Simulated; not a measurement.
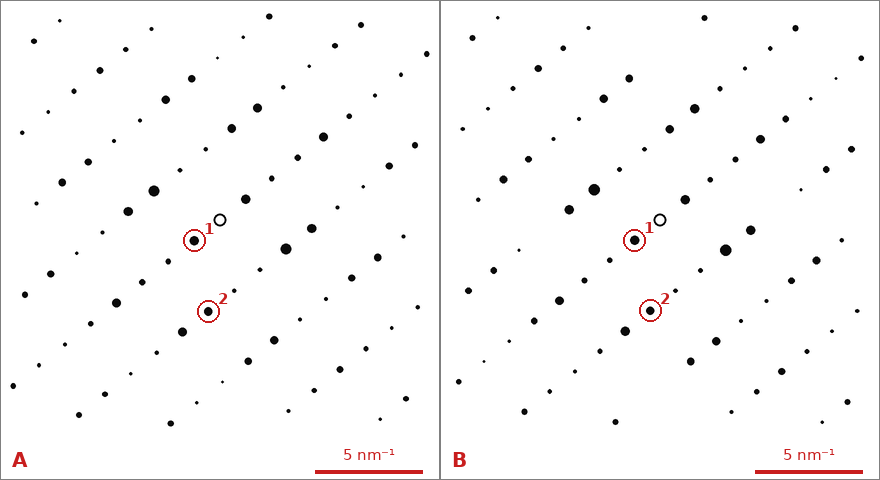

Kinematic electron diffraction patterns (300 kV, B = 0.5 Å², same scale) along [010] of the run's own cell, for the start and the end of one relaxation of SnSe2 with the program, DFT r2SCAN, scalar-relativistic, plane waves, PAW. k mesh 10×10×6. The start is a known structure type, and the relaxation ends in the nearest stationary point of its symmetry, not necessarily the ground state. Spot 1 is 0 0 -1 and spot 2 is -1 0 -2 in both.

Start structure:

```yaml
crystal:
  lattice:
    - [3.77986, 0.00000, 0.00000]
    - [-1.88993, 3.27346, 0.00000]
    - [0.00000, 0.00000, 6.57997]
  atoms:
    - { symbol: Sn, position: [0.00000, 0.00000, 0.00000] }
    - { symbol: Se, position: [0.33333, 0.66667, 0.23530] }
    - { symbol: Se, position: [0.66667, 0.33333, 0.76470] }
```

**Which pattern belongs to the start structure, and which to the relaxed one?**

B is the start: its cell gives d(1) = 6.580 Å, d(2) = 2.321 Å and an angle of 45.1°. A is the relaxed structure, with d(1) = 6.401 Å (-2.7 %), d(2) = 2.304 Å (-0.7 %) and 44.0°.

**Name reflections whose intensity changes strongly on relaxation.**

0 0 5 goes from 11 to 5.3 % of the strongest spot; 0 0 3 goes from 4.8 to 9.3 % of the strongest spot.

**Summarise the relaxation behind the change.**

The volume changed by +0.0 % to 27.14 Å³ an atom; with the mean shift removed, the atoms moved by up to 0.07 Å relative to the cell; the space group stayed P-3m1 (No. 164); the free energy fell by 12 meV an atom. Relaxed cell: a = 3.832 Å, b = 3.832 Å, c = 6.401 Å, α = 90.00°, β = 90.00°, γ = 120.00°.

The r2SCAN fixed-volume relaxation behind this (3 atoms in its input) took 11 s on 4 threads of AMD EPYC 9R45 (Zen 5), with a peak memory of 0.78 GiB. Command: `dft run input.yaml --threads 4 --pin off --max-ram 7168MiB --backend cpu --events-out ev --progress --plain --runs-dir out`. The host was shared with other jobs. The program was a development build.
